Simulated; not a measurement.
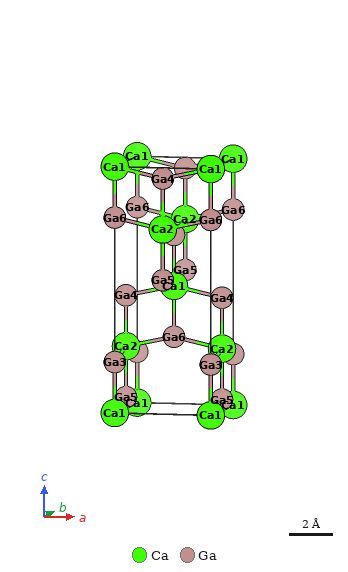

This is the input geometry for a relaxation of a crystal of CaGa2 (built on the anatase_141 type) (coarse preliminary run). A ball-and-stick model of the conventional cell (2 times the calculation's cell), seen slightly off an axis. Lengths and directions refer to the drawn axes.

Case: anatase type (I4_1/amd, No. 141).

Level of theory: DFT PBE, scalar-relativistic, plane waves, PAW.

Input
```yaml
crystal:
  lattice:
    - [-2.34249622, 2.34249622, 5.888113352]
    - [2.34249622, -2.34249622, 5.888113352]
    - [2.34249622, 2.34249622, -5.888113352]
  atoms:
    - { symbol: Ca, position: [0.0, 0.0, 0.0] }
    - { symbol: Ca, position: [0.75, 0.25, 0.5] }
    - { symbol: Ga, position: [0.2066, 0.2066, 0.0] }
    - { symbol: Ga, position: [0.9566, 0.4566, 0.5] }
    - { symbol: Ga, position: [0.5434, 0.0434, 0.5] }
    - { symbol: Ga, position: [0.7934, 0.7934, 0.0] }
basis:
  ecutwfc: 420
kpoints:
  mp_grid: { grid: [6, 6, 6] }
hamiltonian:
  xc: pbe
scf:
  occupations: { method: gaussian, width: 0.1 }
  lower_state_search: "off"
output:
  forces: true
  stress: true
  eigenvalues: true
relax:
  adjacent_minimum: "off"
  f_tol: 0.04
  max_steps: 70
  cell: { stress_tol: 0.4 }
```

Launched with:
```bash
dft run input.yaml --threads 1 --pin off --max-ram 2560MiB --backend cpu --events-out ev --progress --plain --runs-dir out
```

**What does the optimiser find from here?**

After 29 accepted moves (32 points after the start) the energy has fallen by 2193 meV per atom. Largest force component: 0.67 eV/Å at the start, 0.025 eV/Å at the end. The pressure goes from 32.21 to 0.10 GPa. The line search rejected the trial step at point 27 of the run, counted from 0. The SCF was repeated twice at an unchanged geometry on a basis and grid sized afresh for the cell, which shifted the energy by 20.7 meV per atom at most. The largest moves relative to the cell, 3.20 Å, are those of Ga3, Ga4, Ga5 and Ga6. Ga3 goes along +c. Ca stays in place. Cell: a = b 4.685 → 4.274 Å (−8.8 %), c 11.776 → 15.171 Å (+28.8 %). Volume +7.2 %. Near-neighbour distances that change, for instance: Ga3–Ga6 6.910 → 2.509 Å, Ca1–Ga3 2.433 → 6.331 Å, Ga3–Ga5 4.606 → 2.493 Å, Ca1–Ga3 (another image) 4.787 → 3.272 Å. New near contacts form: Ca1–Ga3 (another periodic image) (4.79 → 3.27 Å), Ca1–Ga6 (another periodic image) (4.79 → 3.27 Å), Ca2–Ga4 (another periodic image) (4.79 → 3.27 Å), Ca2–Ga5 (another periodic image) (4.79 → 3.27 Å). Near contacts open: Ca1–Ga3 (2.43 → 6.33 Å), Ca1–Ga6 (2.43 → 6.33 Å), Ca2–Ga4 (2.43 → 6.33 Å), Ca2–Ga5 (2.43 → 6.33 Å). Bond angles that change, for instance: Ga3–Ca2–Ga3 155.4° → 80.2°, Ca2–Ga3–Ca2 155.4° → 80.2°, Ga3–Ca2–Ga6 92.6° → 125.8°. The space group stays I4_1/amd (No. 141). The run took 3.4 min on 1 thread of Intel(R) Xeon(R) 6975P-C (Granite Rapids) (shared host), peak memory 0.49 GiB.

The structure at the end:

```xyz
6
Lattice="-2.1369 2.1369 7.5856 2.1369 -2.1369 7.5856 2.1369 2.1369 -7.5856" Properties=species:S:1:pos:R:3 pbc="T T T"
Ca    2.1369    2.1369   -7.5856
Ca    0.0000    2.1369    3.7928
Ga    2.1369    2.1369   -1.2547
Ga    2.1369    0.0000    2.5381
Ga    2.1369    0.0000    5.0475
Ga    2.1369    2.1369    1.2547
```

The end point in the same view:

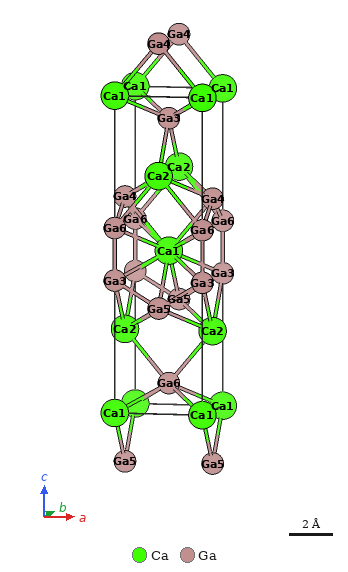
